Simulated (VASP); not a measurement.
## A series of single points on PtTe

System: PtTe (F-43m, 2 atoms in the cell).
Method: Kohn-Sham DFT of a periodic cell, PBE, VASP PAW PBE potentials, recommended, no spin polarisation (VASP 6.6.1).

The 7 runs differ only in the geometry, by an even scaling of the cell at fixed fractional positions. The structure was built on a prototype by a generator; it need not be a known phase.

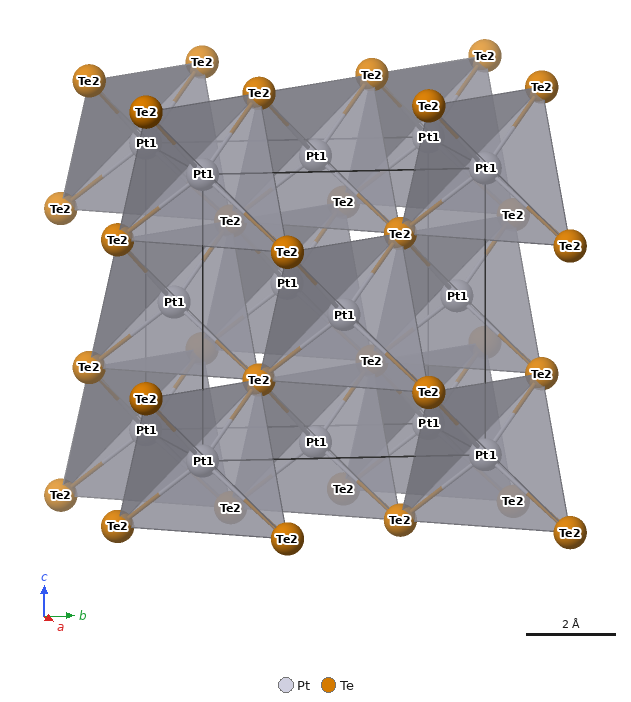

Figure 1. The structure of run 4 (polyhedral view of the cell 4 times as large as that of the calculation, set on its symmetry axes, seen slightly off an axis; polyhedra are completed across the faces of the cell; atoms are numbered from 1 in the order of the input).

### INCAR of run 4
```
SYSTEM = TePt
PREC = Accurate
ENCUT = 520
EDIFF = 1E-7
ISMEAR = -1
SIGMA = 0.05
LREAL = .FALSE.
LASPH = .TRUE.
NELM = 100
ALGO = Normal
ISIF = 2
LWAVE = .FALSE.
LCHARG = .FALSE.
GGA = PE
NBANDS = 15
```

### KPOINTS of run 4
```
regular mesh
0
G
  7 7 7
  0 0 0
```

### POSCAR of run 4
```
TePt
1.0
    0.0000000000      3.2450425500      3.2450425500
    3.2450425500      0.0000000000      3.2450425500
    3.2450425500      3.2450425500      0.0000000000
Pt Te
1 1
Direct
    0.0000000000      0.0000000000      0.0000000000
    0.2500000000      0.2500000000      0.2500000000
```

Command:
```bash
cat potpaw_PBE.64/Pt/POTCAR potpaw_PBE.64/Te/POTCAR > POTCAR
mpirun -np 1 vasp_std > vasp.out
```

Run 5 has the same physical settings and fractional positions; its lattice vectors (Å) are:
```
   0.000000    3.266534    3.266534
   3.266534    0.000000    3.266534
   3.266534    3.266534    0.000000
```

### Results, with one run withheld

| run | volume per atom (Å³) | free energy per atom, from the lowest run given (meV) | pressure (GPa) |
| --- | --- | --- | --- |
| 1 | 32.121 | 0.00 | −8.98 |
| 2 | 32.804 | 39.60 | −9.63 |
| 3 | 33.488 | 81.72 | −10.16 |
| 4 | 34.171 | 125.92 | −10.61 |
| 5 | 34.855 | ? | ? |
| 6 | 35.538 | 219.12 | −11.25 |
| 7 | 36.222 | 267.48 | −11.47 |

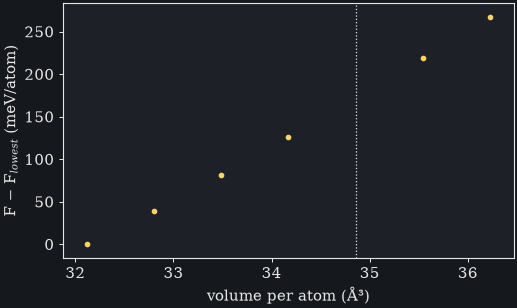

Figure 2. Free energy per atom of the runs given; the dotted line marks run 5.

Fit the runs given and predict run 5.

A cubic polynomial in V^(−2/3) (the Birch–Murnaghan form), fitted to the 6 runs given, misses them by at most 0.03 meV per atom. With x = V^(−2/3) − 0.09527 Å⁻², it reads F = 115.13 − 35022 x + 1.0059e+06 x² + 9.9385e+06 x³ (meV per atom). At run 5 it gives 171.87 meV per atom, and the run itself gives 171.84. The slope of the fit gives a pressure −dF/dV of −10.93 GPa there, and the run prints −10.97 GPa. The fit has no minimum inside this range.

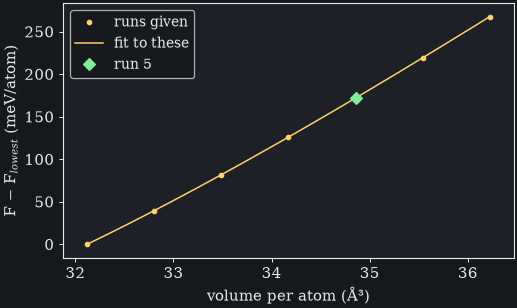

Figure 3. The fit and the withheld run.

### OSZICAR and lines of OUTCAR (run 5)
```
N       E                     dE             d eps       ncg     rms          rms(c)
DAV:   1     0.685596204499E+02    0.68560E+02   -0.63562E+03   608   0.874E+02
DAV:   2    -0.621885959854E+01   -0.74778E+02   -0.66743E+02   734   0.163E+02
DAV:   3    -0.891026655494E+01   -0.26914E+01   -0.26642E+01   733   0.318E+01
DAV:   4    -0.894758412327E+01   -0.37318E-01   -0.37314E-01   878   0.383E+00
DAV:   5    -0.894767932784E+01   -0.95205E-04   -0.95203E-04   768   0.188E-01    0.601E+00
DAV:   6    -0.884101807198E+01    0.10666E+00   -0.44091E-01   642   0.524E+00    0.368E+00
DAV:   7    -0.881489355558E+01    0.26125E-01   -0.74318E-02   684   0.208E+00    0.207E+00
DAV:   8    -0.880855960556E+01    0.63340E-02   -0.39976E-02   691   0.151E+00    0.648E-01
DAV:   9    -0.880832200135E+01    0.23760E-03   -0.96888E-04   752   0.198E-01    0.386E-01
DAV:  10    -0.880824374093E+01    0.78260E-04   -0.58165E-04   677   0.158E-01    0.466E-02
DAV:  11    -0.880825104759E+01   -0.73067E-05   -0.26679E-05   733   0.330E-02    0.839E-03
DAV:  12    -0.880825747845E+01   -0.64309E-05   -0.68194E-06   670   0.152E-02    0.661E-03
DAV:  13    -0.880825817157E+01   -0.69312E-06   -0.89975E-07   705   0.641E-03    0.257E-03
DAV:  14    -0.880825843986E+01   -0.26830E-06   -0.14841E-07   677   0.223E-03    0.216E-04
DAV:  15    -0.880825845395E+01   -0.14086E-07   -0.32583E-09   517   0.384E-04
   1 F= -.88082585E+01 E0= -.87992857E+01  d E =-.179456E-01
[... from OUTCAR:]
  free energy    TOTEN  =        -8.80825845 eV
  energy without entropy =       -8.79031288  energy(sigma->0) =       -8.79928567
 E-fermi :   3.4742     XC(G=0):  -8.6509     alpha+bet : -8.7365
  free  energy   TOTEN  =        -8.8082584540 eV
  energy  without entropy=       -8.7903128771  energy(sigma->0) =       -8.79928567
```

Notes: Spin–orbit coupling is left out, which matters for Pt.

Wall times with 2 atoms in the input: PBE equation of state (5 runs), 9.9 to 11 s each; PBE single point, 11 s. They ran on one MPI rank of Intel Xeon 6975P-C (Granite Rapids). This isn't a like-for-like benchmark. The hosts were shared with other jobs.
